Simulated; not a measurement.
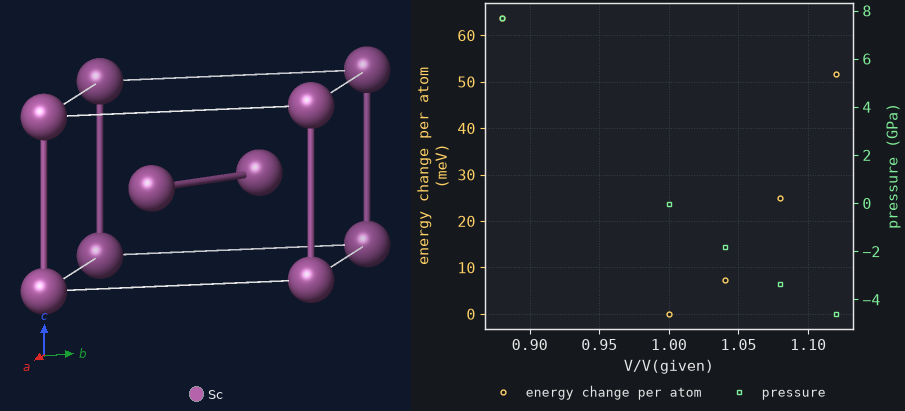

The figure shows the energy change per atom and pressure against V/V(given) for Sc, space group P6/mmm (No. 191). The conventional cell is drawn beside the plot.

Starting cell:
```yaml
crystal:
  lattice:
    - [5.21528, 0.00000, 0.00000]
    - [-2.60764, 4.51657, 0.00000]
    - [0.00000, 0.00000, 3.25424]
  atoms:
    - { symbol: Sc, position: [0.00000, 0.00000, 0.00000] }
    - { symbol: Sc, position: [0.33333, 0.66667, 0.50000] }
    - { symbol: Sc, position: [0.66667, 0.33333, 0.50000] }
```

How it was computed, with an electronic-structure code: plane-wave DFT, scalar-relativistic PAW made under PBE with cores redone for the functional, no dispersion; the given relaxed cell is scaled uniformly, energy at zero smearing counts from the unscaled cell, pressure at the given Fermi-Dirac smearing is positive in compression. Level: RPBE, no spin polarisation.

```tsv
setting	value
wave cutoff	420 eV
smearing width	0.1 eV
k mesh	8×8×11
```

V(given) is 25.55 Å³/atom.

The points at V/V(given) 0.92 and 0.96 are left out of the plot. What values does the calculation give there?

```tsv
V/V(given)	energy change per atom (meV)	pressure (GPa)
0.92	25.64	4.66
0.96	5.35	2.11
```

Run times: 7 timed runs behind this (RPBE equation of state; inputs of 3 atoms) took 2.8 to 4.6 s of wall time each (median 3.5 s), on 2 threads (processor not recorded). The program was a development build.
